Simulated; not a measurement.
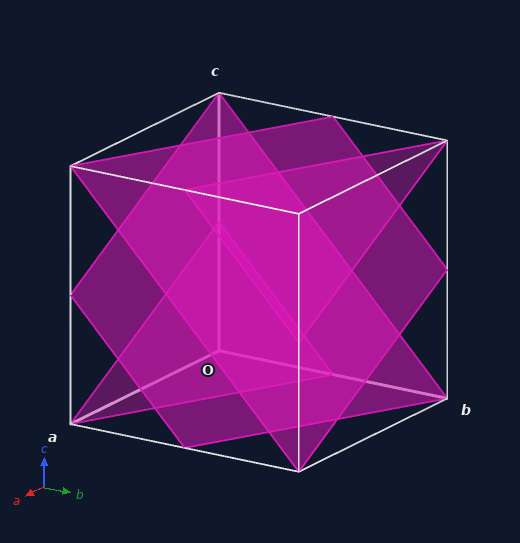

For W, coordinates from a relaxation with DFT, revPBE, plane waves (420 eV) with PAW, scalar-relativistic; the starting structure was generated, so it need not be a known form of this composition: every member of one family of equally spaced planes, hx + ky + lz = a whole number, that cuts the unit cell is shaded (one member passes through the origin O, touching the cell only at an edge or corner). The drawing is computed from the coordinates (standard cell, symmetry found to 0.002 Å).

a = 2.647 Å, b = 2.647 Å, c = 2.647 Å, α = 90.00°, β = 90.00°, γ = 90.00°.

> Which (hkl) family is drawn?

(1 2 2); the opposite sign names the same planes. The member next to the origin meets the axes a at 1, b at 1/2, c at 1/2.

> What is the spacing?

d = 0.882 Å.

> The space group is Pm-3m, No. 221. How many reflections hkl are equivalent to this one (itself included), and does it occur?

24 reflections are equivalent in the Laue class m-3m. The space group allows the reflection.

Time and hardware: the revPBE relaxation behind this took 3.7 s (wall time) on 2 threads (processor not recorded). The program was a development build.
